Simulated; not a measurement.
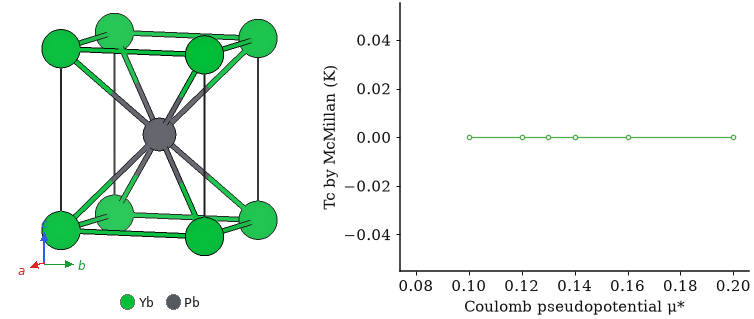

The picture above shows the Tc by McMillan against Coulomb pseudopotential μ* for YbPb, space group P4/mmm (No. 123) (cell built by us, not taken from a database). The cell is drawn beside the plot.

Structure:
```yaml
crystal:
  lattice:
    - [3.58483, 0.00000, 0.00000]
    - [0.00000, 3.58483, 0.00000]
    - [0.00000, 0.00000, 4.28428]
  atoms:
    - { symbol: Yb, position: [0.00000, 0.00000, 0.00000] }
    - { symbol: Pb, position: [0.50000, 0.50000, 0.50000] }
```

Method: plane-wave density functional theory, PAW datasets, Methfessel-Paxton smearing 0.2 eV: electron-phonon coupling from a displaced supercell and closed forms of the transition temperature against the Coulomb pseudopotential; spin fluctuations left out. Level: PBEsol, no spin polarisation.

| setting | value |
| --- | --- |
| PAW set | soft_2 |
| wave cutoff | 420 eV |
| k mesh | 10×10×8 |
| supercell | (2, 2, 2) |
| fine mesh | 20×20×16 |

The Tc by Allen–Dynes equals the Tc by McMillan.

The point at Coulomb pseudopotential μ* 0.08 is left out of the plot. What does the calculation give there?

```csv
Coulomb pseudopotential μ*,Tc by McMillan (K)
0.08,0.01
```

Keep in mind: 4f levels without a Hubbard U lie too near the Fermi level; no spin-orbit coupling, which matters for these elements; not converged in the fine mesh; small supercell, couplings not converged in it.

Time and hardware: the PBEsol phonon run behind this took 9.9 min of wall time on 8 threads of Arm Neoverse V1, with a peak memory of 10 GiB. Command: `dft run input.yaml --threads 8 --pin off --max-ram 15360MiB --backend cpu --events-out ev --progress --plain --runs-dir out`. The host was shared with other jobs. The program was a development build.
